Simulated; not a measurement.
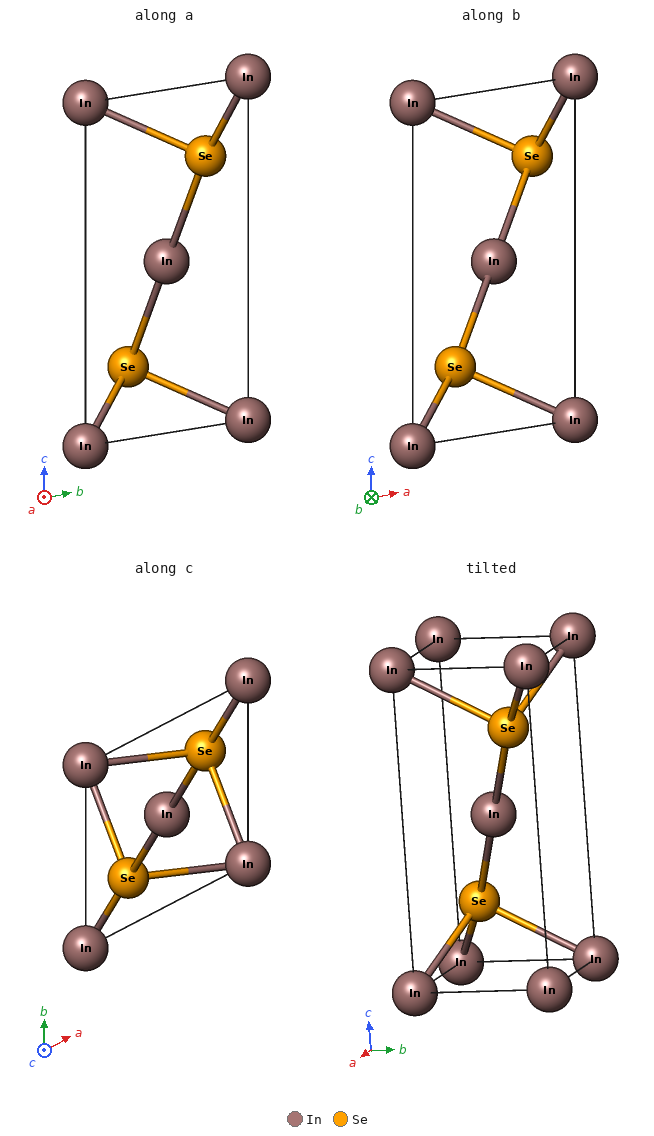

The figure gives a ball-and-stick picture of the atoms, viewed along the a axis, along the b axis, along the c axis and slightly off an axis. Thin lines show the unit cell, with boundary atoms drawn in all their periodic places.

Lattice parameters: a = 4.1187 Å, b = 4.1235 Å, c = 7.7241 Å, α = 74.628°, β = 74.619°, γ = 60.046°.

Q: Transcribe the picture into a CIF in P1 with every atom of the cell, with free fractional coordinates to two decimals.

A:
```cif
data_structure
_symmetry_space_group_name_H-M 'P 1'
_symmetry_Int_Tables_number 1
_cell_length_a 4.1187
_cell_length_b 4.1235
_cell_length_c 7.7241
_cell_angle_alpha 74.628
_cell_angle_beta 74.619
_cell_angle_gamma 60.046
_cell_volume 108.20
loop_
_atom_site_label
_atom_site_type_symbol
_atom_site_fract_x
_atom_site_fract_y
_atom_site_fract_z
_atom_site_occupancy
In1 In 0.00 0.00 0.00 1
In2 In 0.50 0.50 0.50 1
Se1 Se 0.26 0.26 0.21 1
Se2 Se 0.74 0.74 0.79 1
```

Starting structure: a structure type filled with these elements by a generator (whether the compound takes this form wasn't checked). Cell shown after relaxation with DFT PBE, scalar-relativistic, plane waves, PAW.

Timing: the PBE cell relaxation behind this (4 atoms in its input) took 2.3 min on one thread of AMD EPYC 9R14 (Zen 4), with a peak memory of 0.66 GiB. The command was `dft run input.yaml --threads 1 --pin off --max-ram 2048MiB --backend cpu --events-out ev --progress --plain --runs-dir out`. The host was shared, so the time is rough. The program was a development build.
